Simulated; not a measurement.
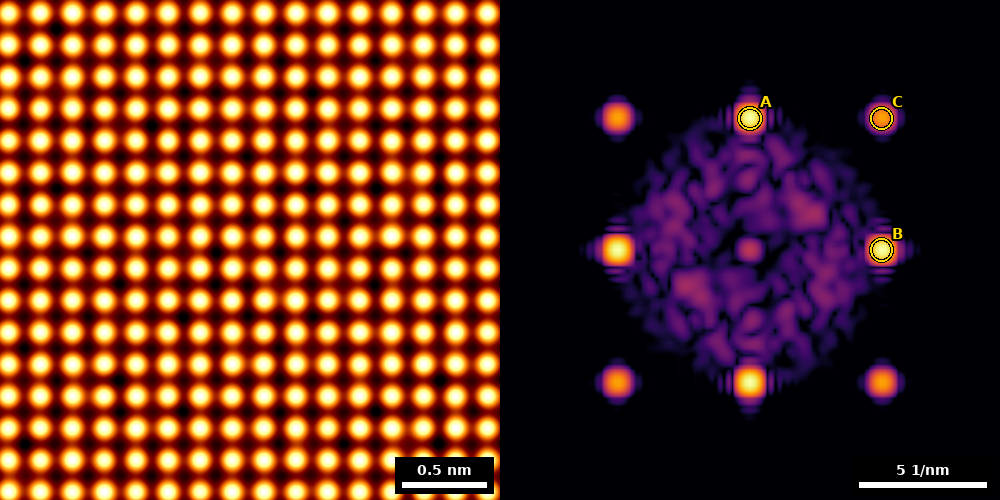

HAADF-like image of Os (Fm-3m, No. 225) along [001]. Simulated incoherent Z contrast: every atom adds Z^1.7 spread by a probe of 1.08 Å full width; channelling and multiple scattering are left out. The display is stretched by a gamma of 0.8; percentages refer to the linear signal. The speckle of an amorphous layer was added. Model: the end point of a relaxation with the program, DFT r2SCAN, scalar-relativistic, plane waves, PAW; the starting structure was generated, so it need not be a known form of this composition.

The right panel is the modulus of the image's Fourier transform on a logarithmic scale.

a = 3.832 Å, b = 3.832 Å, c = 3.832 Å, α = 90.00°, β = 90.00°, γ = 90.00°

**Index the marked spots and give their plane spacings (the zone axis points at the viewer; indices equivalent by symmetry, or all signs reversed, are as good).**

A: (0 -2 0), d = 1.92 Å; B: (-2 0 0), d = 1.92 Å; C: (-2 -2 0), d = 1.35 Å. A and B enclose 90°, and every spot obeys the zone law hu + kv + lw = 0 for [001].

Timing: the r2SCAN cell relaxation behind this needed 28 s of wall time on one thread (processor not recorded). The program was a development build.
